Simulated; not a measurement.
Consider Ir.

The calculation's input:

```
crystal:
  lattice:
    - [4.3342820521, 0.0, 0.0]
    - [-2.167141026, 3.7535983643, 0.0]
    - [0.0, 0.0, 2.67343959]
  atoms:
    - { symbol: Ir, position: [0.0, 0.0, 0.0] }
    - { symbol: Ir, position: [0.3333333333, 0.6666666667, 0.5] }
    - { symbol: Ir, position: [0.6666666667, 0.3333333333, 0.5] }
hamiltonian:
  xc: pbesol
  pseudopotentials:
    kind: paw
    paw:
      Ir: "pseudopotentials/Ir.paw"
basis:
  ecutwfc: 420
  fft_grid_basis: typed
kpoints:
  mp_grid: { grid: [11, 11, 15], shift: [0, 0, 0] }
magnetization:
  spin_polarized: false
scf:
  occupations: { method: fermi_dirac, width: 0.1 }
output:
  stress: true
  write_density: true
  write_potential: true
  elf: true
  volumetric_format: npy
```

Below, planes, directions and counts refer to the conventional cell (a = 4.33 Å, b = 4.33 Å, c = 2.67 Å, α = 90.00°, β = 90.00°, γ = 120.00°).

Space group P6/mmm; set up as Ir, omega (AlB2-type); a generated structure, not necessarily the stable one; a base cell at its own volume; computed without spin polarisation.

The calculation used an electronic-structure code, DFT, PBEsol, plane waves (420 eV) with PAW, scalar-relativistic.

> What can the converged valence pseudo-density and electron localisation function tell about the bonding?

Ir–Ir (2.67 Å): the density is about 0.48 e/Å³ at the midpoint; the ELF is about 0.35 at the midpoint.

> Metal or insulator at this level of theory?

It is metallic or semimetallic at this level of theory: no gap opens.

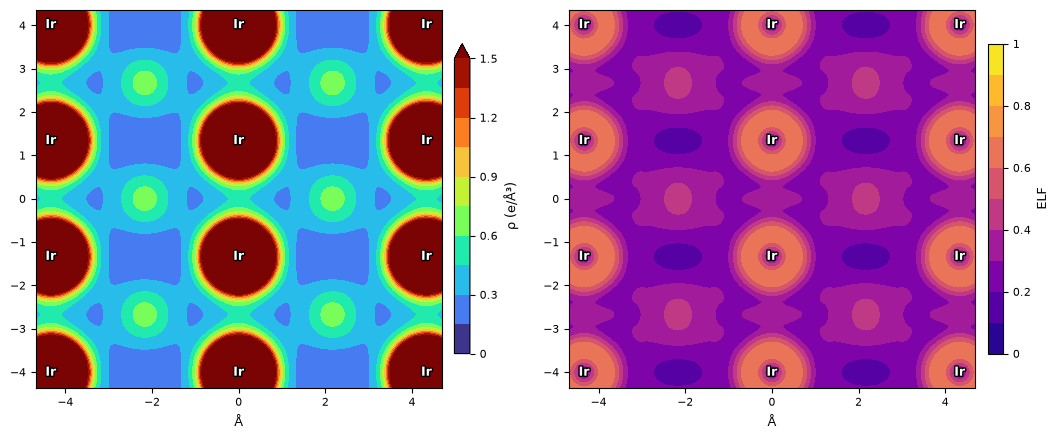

Computed valence pseudo-density and electron localisation function on the (010) plane of the conventional cell, in this order. 

The density is the valence pseudo-density of a PAW calculation; it isn't the true density close to the nuclei.

Timing: the PBEsol equation of state behind this (3 atoms in its input) took 7.7 s of wall time on 2 threads (processor not recorded). The program was a development build.
